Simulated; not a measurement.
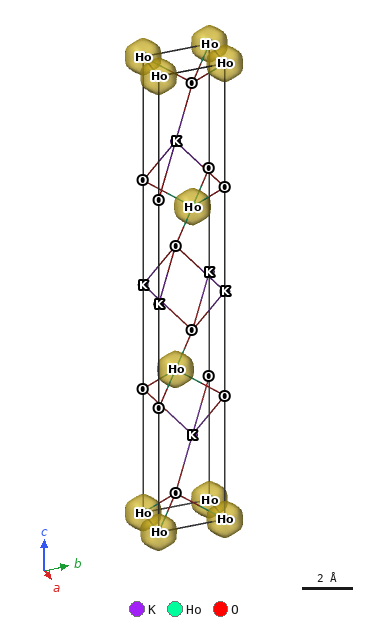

Figure. KHoO2. Isosurface of the spin density (up minus down) at +0.4 e/Å³ (yellow), seen slightly off an axis. Sticks mark near contacts.

Space group R-3m; started from the NaFeO2 prototype, which need not be the ambient phase; the SCF solution may not be the lowest one; Hubbard U of 6 eV on Ho f only; spin-polarised.

Method: DFT PBE+U, scalar-relativistic, plane waves, PAW.

The density is the valence pseudo-density of a PAW calculation; it isn't the true density close to the nuclei.

Where is the spin, and how is it ordered?

Answer. The largest spin moments sit on Ho: +3.9 μB (×3) in one cell of 12 atoms: parallel main moments, as the calculation's own cell holds one site of this kind. The cell of the calculation (4 atoms) carries 4.0 μB of net spin moment.

Time and hardware: the run behind this (4 atoms in its input, 3 SCF iterations) took 53 s (wall time) on 2 threads of Arm Neoverse V2, with a peak memory of 1.2 GiB. The host was shared, and the program was a development build.
